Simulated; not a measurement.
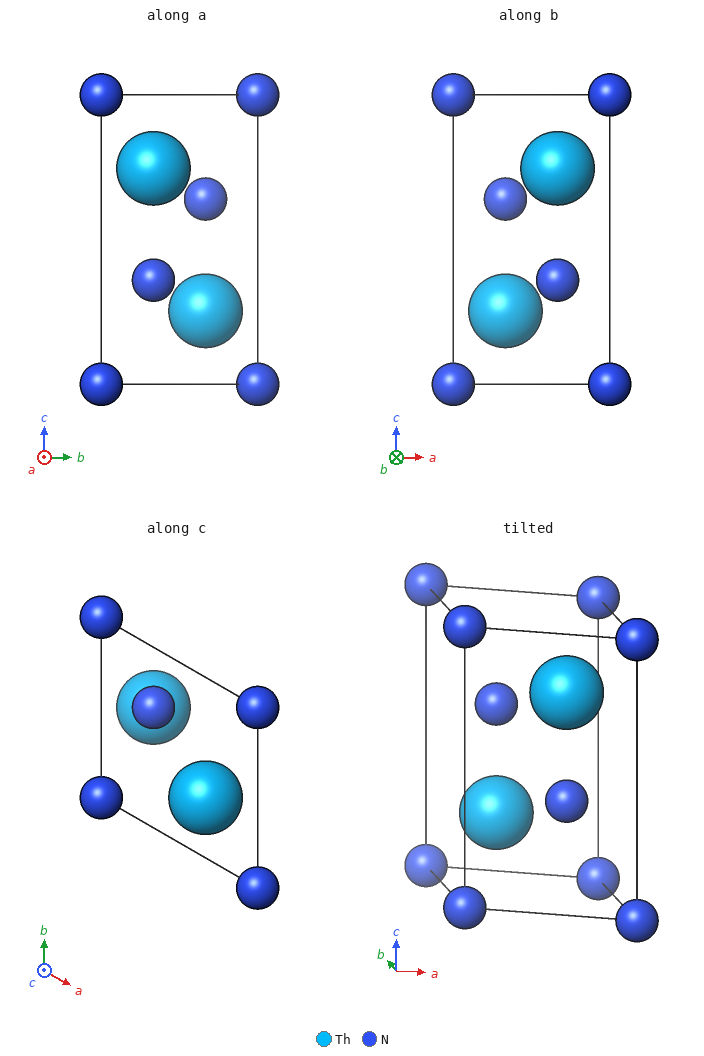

We look at a spheres-only model of the crystal along the a axis, along the b axis, along the c axis and slightly off an axis. The conventional unit cell is drawn as a box.

Lattice parameters: a = 3.967 Å, b = 3.967 Å, c = 6.359 Å, α = 90.00°, β = 90.00°, γ = 120.00°. Put a along x and b in the xy plane.

### From the views, write a POSCAR file, with free fractional coordinates to two decimals.

```
Th N
1.0
     3.967    0.000    0.000
    -1.984    3.436    0.000
     0.000    0.000    6.359
Th N
2 3
Direct
  0.3333 0.6667 0.25
  0.6667 0.3333 0.75
  0.00 0.00 0.00
  0.3333 0.6667 0.64
  0.6667 0.3333 0.36
```

Provenance: a structure type known for this compound. It was relaxed at fixed volume with DFT PBE, spin-orbit coupling, plane waves, PAW.

At this level of theory the cell isn't at rest (stretched, at -9 GPa), so its distances can differ from those at equilibrium, the more so the softer the solid.

The PBE fixed-volume relaxation with spin-orbit coupling behind this (5 atoms in its input) needed 42 s of wall time on 8 threads (processor not recorded). The program was a development build.
